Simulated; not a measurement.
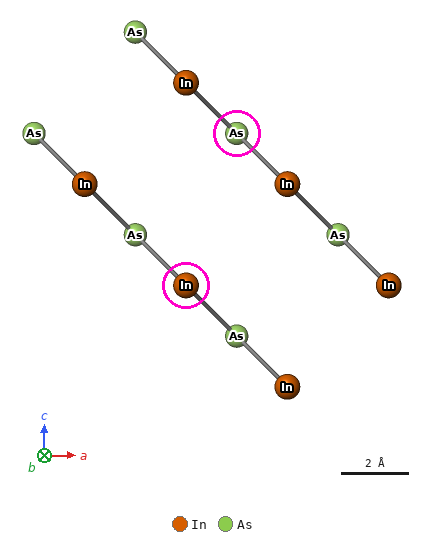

Perfect InAs. Style: ball-and-stick. Shown: the atoms within 6.0 Å of one point, in a slice 4.2 Å thick across the line of sight, along the b axis.

Method: DFT, PBEsol, PAW, plane waves. Set-up: plane-wave cutoff 420 eV; k-point mesh 1 × 1 × 1; mesh shifted by (0.25, 0.25, 0.25); no spin polarisation. Fermi-Dirac smearing of 0.01 eV. The axes drawn are those of the host's conventional cell.

An arsenic atom is replaced by indium and an indium atom is replaced by arsenic, the two sites 5.0 Å apart at the ringed places, in charge state 0. The supercell has 64 sites, and the atoms are relaxed at the host's cell.

Q: Predict the relaxed surroundings of the defect.

A: In the host the As atom has 4 In at 2.64 Å; the In atom ends with 4 In at 2.67 to 2.84 Å. In the host the In atom has 4 As at 2.64 Å; the As atom ends with 4 As at 2.55 to 2.66 Å. Of the host's atoms, an indium atom moves furthest from its site, by 0.40 Å. The In atom itself moves 0.07 Å from where it was put. The As atom itself moves 0.16 Å from where it was put.

The relaxed defect, seen from the same direction:

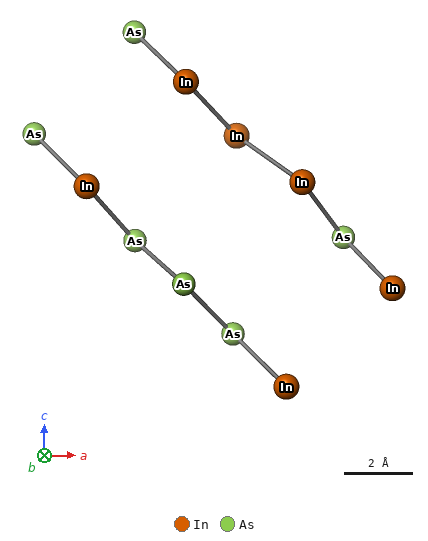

The PBEsol relaxation behind this (64 atoms in its input) took 8.9 s of wall time on one NVIDIA GB200 GPU, with 8 threads of Arm Neoverse V2. The command was `dft run in.yaml --threads 8 --pin off --max-ram 118750MiB --runs-dir r --events-out ev --progress --plain --backend cuda --devices 0, --max-vram 170GiB`. The machine was shared, and the program was a development build.
